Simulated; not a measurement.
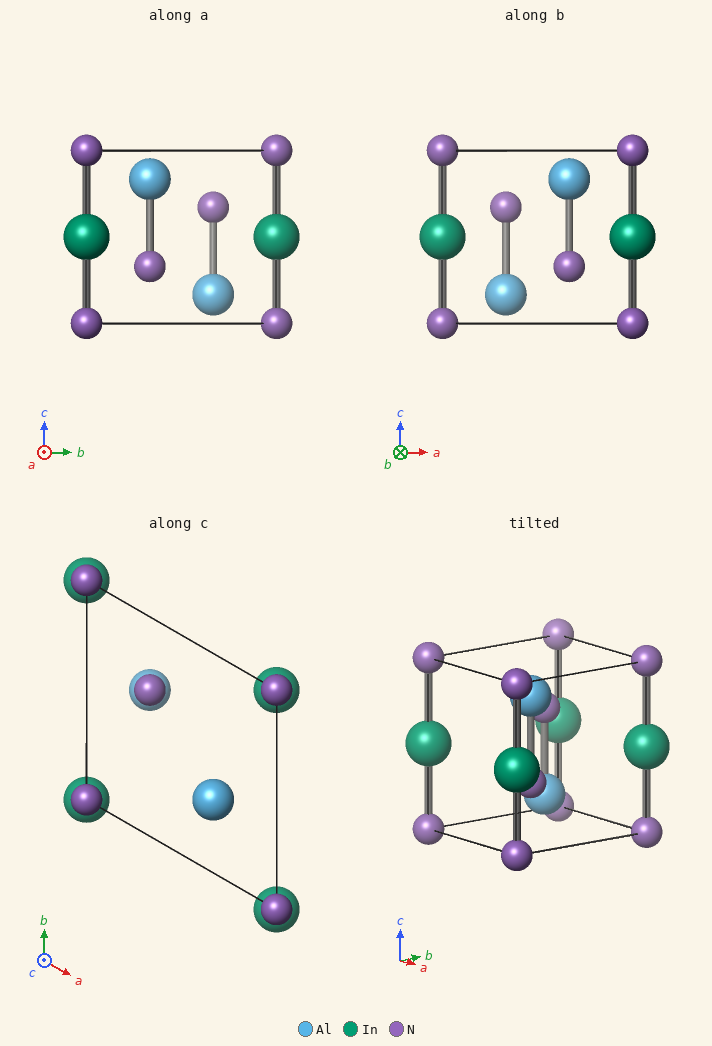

View along the a axis, along the b axis, along the c axis and slightly off an axis, drawn as a ball-and-stick model. One conventional unit cell is framed, with atoms on its boundary repeated.

Lattice parameters: a = 4.7700 Å, b = 4.7700 Å, c = 3.7570 Å, α = 90.000°, β = 90.000°, γ = 120.000°.

Record the structure as a CIF with its space group and independent sites, with free fractional coordinates to two decimals.

```cif
data_structure
_symmetry_space_group_name_H-M 'P -3 m 1'
_symmetry_Int_Tables_number 164
_cell_length_a 4.7700
_cell_length_b 4.7700
_cell_length_c 3.7570
_cell_angle_alpha 90.000
_cell_angle_beta 90.000
_cell_angle_gamma 120.000
_cell_volume 74.03
loop_
_atom_site_label
_atom_site_type_symbol
_atom_site_symmetry_multiplicity
_atom_site_Wyckoff_symbol
_atom_site_fract_x
_atom_site_fract_y
_atom_site_fract_z
_atom_site_occupancy
Al1 Al 2 d 0.3333 0.6667 0.17 1
In1 In 1 b 0.00 0.00 0.50 1
N1 N 2 d 0.3333 0.6667 0.67 1
N2 N 1 a 0.00 0.00 0.00 1
```

It derives from a random cell made by a generator, so it need not be a real form of the compound. This is the structure after a relaxation with the program, DFT PBE, scalar-relativistic, plane waves, PAW.

The PBE cell relaxation behind this (6 atoms in its input) took 2.1 min on one thread of AMD EPYC (Zen 3), with a peak memory of 0.55 GiB. The command was `dft run input.yaml --threads 1 --pin off --max-ram 2560MiB --backend cpu --events-out ev --progress --plain --runs-dir out`. The host was shared, so the time is rough. The program was a development build.
